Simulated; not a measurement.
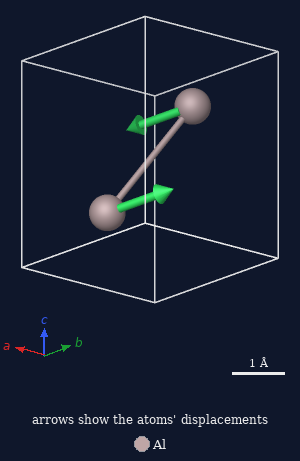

The lowest optical mode of a crystal of Al (a generated structure), space group P6₃/mmc (No. 194), at the zone centre. The green arrows are the displacements of the atoms (eigenvector over the root of the mass), of arbitrary overall length and sign. The picture is a ball-and-stick view of the conventional cell, seen from a free direction. Lengths and directions refer to the drawn axes.

Computed with DFT PBE, scalar-relativistic, plane waves, PAW.

The input:
```yaml
crystal:
  lattice:
    - [1.4273879225, -2.4723093751, 0.0]
    - [1.4273879225, 2.4723093751, 0.0]
    - [0.0, 0.0, 4.7208780435]
  atoms:
    - { symbol: Al, position: [0.3333330001, 0.6666669999, 0.25] }
    - { symbol: Al, position: [0.6666669999, 0.3333330001, 0.75] }
basis:
  ecutwfc: 420
kpoints:
  mp_grid: { grid: [24, 24, 12] }
hamiltonian:
  xc: pbe
scf:
  occupations: { method: fermi_dirac, width: 0.15 }
output:
  eigenvalues: true
phonons:
  method: dfpt
  eigenvectors: true
  qmesh: [3, 3, 2]
  temperatures: { t_max: 1000, t_step: 100 }
  qpath:
    path:
      - [[0.0, 0.0, 0.0], [-1.0e-07, 0.50000002, 0.0], [-0.33333348, 0.66666676, 0.0], [0.0, 0.0, 0.0], [0.0, 0.0, 0.5], [-1.0e-07, 0.50000002, 0.5], [-0.33333348, 0.66666676, 0.5], [0.0, 0.0, 0.5]]
      - [[-1.0e-07, 0.50000002, 0.5], [-1.0e-07, 0.50000002, 0.0]]
      - [[-0.33333348, 0.66666676, 0.5], [-0.33333348, 0.66666676, 0.0]]
    npoints: 8
```

Command:
```bash
dft run input.yaml --threads 1 --pin off --max-ram 2560MiB --backend cpu --events-out ev --progress --plain --runs-dir out
```

The frequencies depend somewhat on the k-mesh and the smearing.

Q: Is the structure stable against all modes at this point?

A: Yes: this softest mode has a real frequency, and so have all others here. That speaks for this wave vector alone: the rest of the zone isn't judged here. This is the E₂g mode (doubly degenerate; one member of the set is drawn) at 139 cm⁻¹, the lowest optical level, Raman-active by symmetry. All motion is along b; atoms of one kind move against one another, with no net shift of their sublattice.

Cost: the PBE phonon run behind this took 6.7 min (wall time) on one thread of Arm Neoverse V1, with a peak memory of 1.8 GiB. The host was shared, and the program was a development build.
